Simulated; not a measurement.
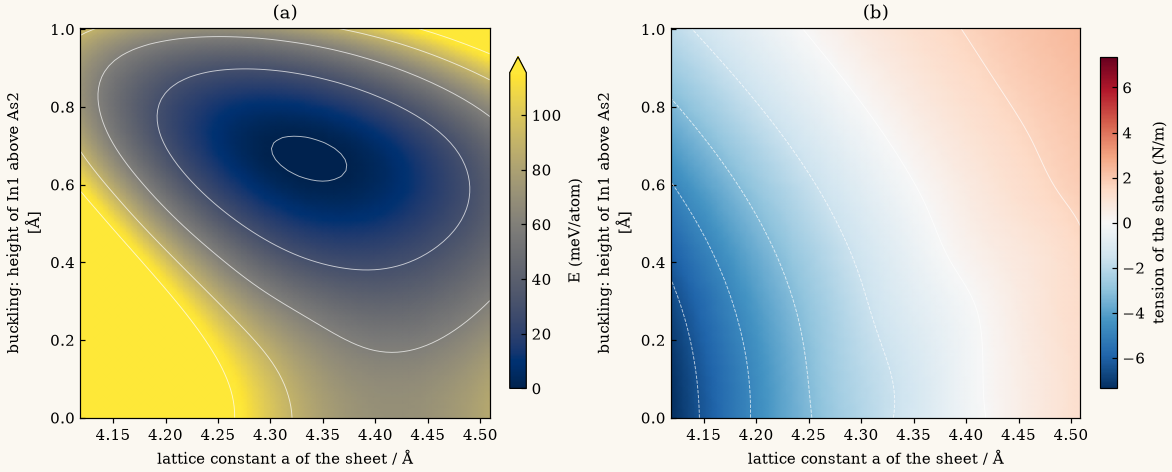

A two-dimensional sheet of InAs of the honeycomb type (2 atoms in the cell). 
- The lattice constant and the buckling of a sheet are varied, nothing relaxed.
- Coordinates scanned: (1) lattice constant a of the sheet (both vectors scaled alike); (2) buckling: height of In1 above As2.
- The scan uses an 8 × 8 grid.
- Points are written as (first, second).
- All energies are given in meV/atom relative to the lowest grid point.
- Level of theory: DFT PBE+D3(BJ), scalar-relativistic, plane waves, PAW. Settings: cutoff 420 eV, k-mesh 9×9×1, gaussian smearing 0.01 eV, no spin polarisation.

Panel (a) is the energy; panel (b) is the computed tension of the sheet, in N/m.

In the figure: a smooth colour map with a few white contour lines, one colour for all values above the top of the scale. Between grid points the surface is interpolated.

Question: How does the tension of the sheet vary over the map, and what is it at the lowest grid point?

Answer: It runs from −7.4 N/m at (4.119 Å, 0.000 Å) to 2.4 N/m at (4.509 Å, 1.004 Å). At the lowest grid point, (4.342 Å, 0.717 Å), it is 0.2 N/m.

| second ↓, first → | 4.119 | 4.174 | 4.230 | 4.286 | 4.342 | 4.397 | 4.453 | 4.509 |
| --- | --- | --- | --- | --- | --- | --- | --- | --- |
| 1.004 | −1.9 | −1.0 | −0.2 | 0.5 | 1.1 | 1.6 | 2.0 | 2.4 |
| 0.861 | −2.9 | −1.8 | −0.8 | 0.0 | 0.7 | 1.3 | 1.8 | 2.2 |
| 0.717 | −4.0 | −2.7 | −1.6 | −0.6 | 0.2 | 0.9 | 1.5 | 2.0 |
| 0.574 | −5.0 | −3.6 | −2.3 | −1.2 | −0.2 | 0.6 | 1.2 | 1.8 |
| 0.430 | −6.0 | −4.3 | −2.9 | −1.7 | −0.6 | 0.2 | 0.8 | 1.5 |
| 0.287 | −6.7 | −4.9 | −3.4 | −2.0 | −1.0 | −0.2 | 0.6 | 1.3 |
| 0.143 | −7.2 | −5.3 | −3.7 | −2.3 | −1.3 | −0.3 | 0.5 | 1.3 |
| 0.000 | −7.4 | −5.4 | −3.8 | −2.5 | −1.4 | −0.4 | 0.5 | 1.3 |

PAW datasets: the set soft_1.

Run time: the run behind this (2 atoms in its input) needed 11 min on one thread of Intel Xeon Platinum 8488C (Sapphire Rapids). Command: `dft run input.yaml --threads 1 --pin off --max-ram 3072MiB --backend cpu --events-out ev --progress --plain --runs-dir out`. The host was shared, and the program was a development build.
